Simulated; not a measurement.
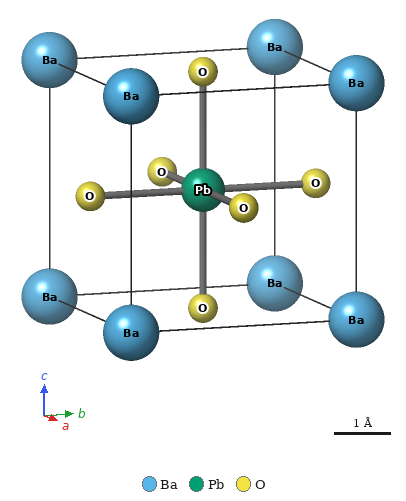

Lattice vibrations of crystalline BaPbO3 (a generated structure) at a fixed volume, at the zone centre. Style: ball-and-stick. Shown: the cell of the calculation, slightly off an axis. Only the shorter bonds are drawn.

Computed with DFT r2SCAN, scalar-relativistic, plane waves, PAW. Settings: plane-wave cutoff 500 eV; k-point mesh 8 × 8 × 8; occupations fermi dirac; smearing width 0.15 eV; no spin polarisation.

The frequencies depend somewhat on the k-mesh and the smearing.

Q: Which optical modes does it have, at what frequencies, and is it stable there?

A: The calculation's cell holds 5 atoms, so there are 12 optical modes, in 4 levels. The optical modes span 3T₁u + T₂u. No level is unstable.

| level | symmetry | frequency (cm⁻¹) | activity |
| --- | --- | --- | --- |
| 1 | T₁u | 75 | infrared-active |
| 2 | T₂u | 126 | silent |
| 3 | T₁u | 154 | infrared-active |
| 4 | T₁u | 567 | infrared-active |

In this calculation the crystal has no gap, so free carriers would screen its infrared response.

The displacement patterns (one member of each degenerate set):

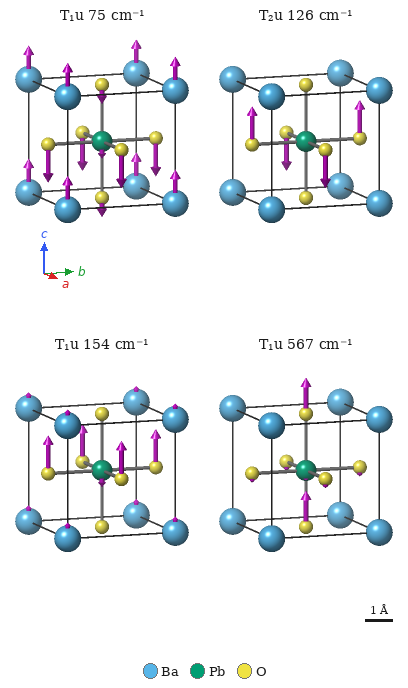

The r2SCAN phonon run behind this took 19 min of wall time on 2 threads of Intel Xeon at 2.5 GHz (Skylake/Cascade Lake), with a peak memory of 4.7 GiB. Launch command: `dft run input.yaml --threads 2 --pin off --max-ram 5120MiB --backend cpu --events-out ev --progress --plain --runs-dir out`. The host was shared with other jobs. The program was a development build.
